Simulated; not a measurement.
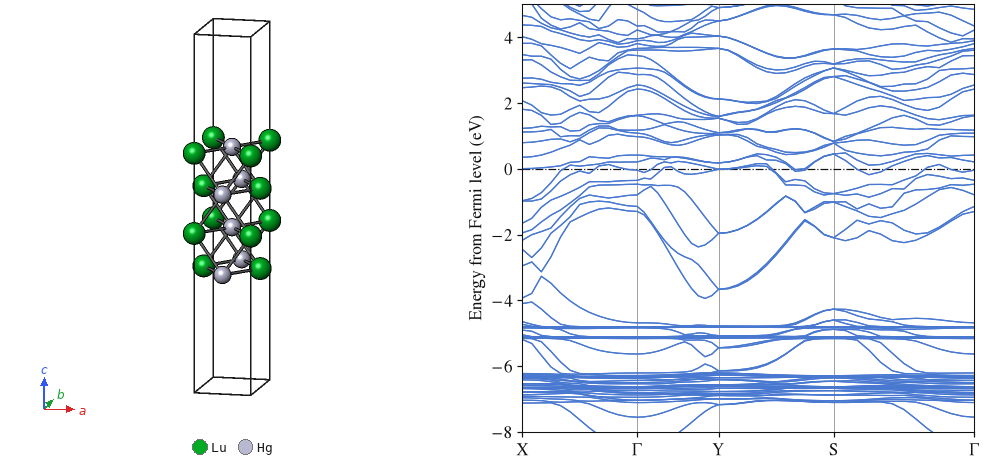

Band structure, beside the structure. Energies are counted from the Fermi level.

The input:

```
crystal:
  lattice:
    - [3.5896664627, 0.0, 0.0]
    - [0.0, 5.076554996, 0.0]
    - [0.0, 0.0, 22.614832494]
  atoms:
    - { symbol: Lu, position: [0.0, 0.5, 0.3319495498] }
    - { symbol: Hg, position: [0.5, 0.0, 0.3323853048] }
    - { symbol: Lu, position: [0.0, 0.0, 0.4443016302] }
    - { symbol: Hg, position: [0.5, 0.5, 0.4436800811] }
    - { symbol: Lu, position: [0.0, 0.5, 0.5556983513] }
    - { symbol: Hg, position: [0.5, 0.0, 0.556319921] }
    - { symbol: Lu, position: [0.0, 0.0, 0.6680504845] }
    - { symbol: Hg, position: [0.5, 0.5, 0.6676146773] }
basis:
  ecutwfc: 420
kpoints:
  mp_grid: { grid: [10, 7, 1] }
  band_path:
    path: [[0.5, 0, 0], [0, 0, 0], [0, 0.5, 0], [0.5, 0.5, 0], [0, 0, 0]]
    npoints: 12
hamiltonian:
  xc: pbesol
scf:
  occupations: { method: gaussian, width: 0.1 }
  n_extra_bands: 84
output:
  forces: true
  eigenvalues: true
  hubbard: { sites: [{ species: Lu, l: f }] }
  populations: true
  fatbands: true
  write_density: true
  write_potential: true
  elf: true
  volumetric_format: npy
magnetization:
  noncollinear: true
  spin_orbit: true
efield:
  axis: 3
  dipole_correction: true
  ramp_width: 0.04
```

Command:
```bash
dft run input.yaml --threads 4 --pin off --max-ram 10240MiB --backend cpu --events-out ev --progress --plain --runs-dir out
```

Q: Is there a gap at the Fermi level?

A: A metal: bands cross the Fermi level along this path.

Q: On which lines of the path do bands cross the Fermi level?

A: Bands cross the Fermi level on every line of the path.

Q: By band count a gap could open at this filling. What closes it?

A: The last band that the electron count would fill rises to 0.23 eV above the Fermi level between Γ and Y, leaving holes there, and the next band dips to 0.97 eV below it at X, holding electrons: an overlap of 1.20 eV.

Time and hardware: the PBEsol single point with spin-orbit coupling behind this (8 atoms in its input) took 36 min of wall time on 4 threads of Arm Neoverse V1, with a peak memory of 7.8 GiB. The host was shared, and the program was a development build.
